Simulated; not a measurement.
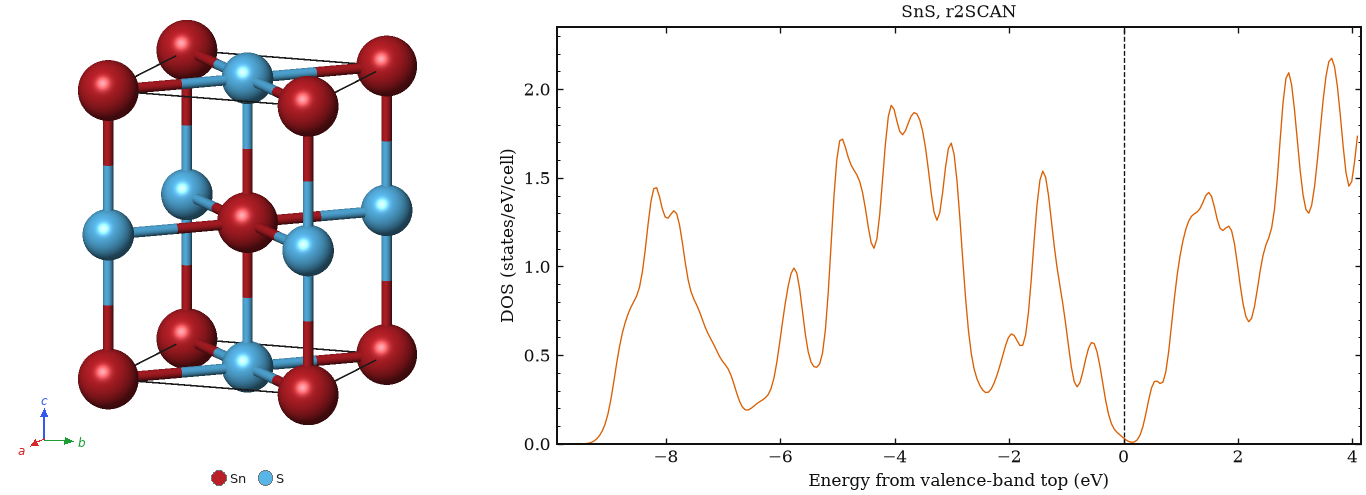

What does this figure show?

Density of states of SnS, space group I4/mmm (No. 139), 2 atoms in the cell, rocksalt type, uniaxial (z) strain −3.0%, beside the structure. Computed with an electronic-structure code: DFT, r2SCAN, plane waves, PAW, no spin polarisation, 8×8×8 k mesh, 500 eV cutoff, Fermi-Dirac smearing of 0.02 eV. Energies are counted from the top of the valence band. The curve is built from the levels of the k mesh with Gaussians 0.3 eV wide, which also blur the band edges.

There is a gap; over the k points computed it is 0.08 eV. The upper group of valence states starts about 9.1 eV under the valence-band top, with a gap beneath it; it holds about 8 electrons a cell.

Timing: the r2SCAN single point behind this (2 atoms in its input) needed 2.5 s on 2 threads of AMD EPYC 7R13 (Zen 3), with a peak memory of 0.49 GiB. The host was shared with other jobs. The program was a development build.
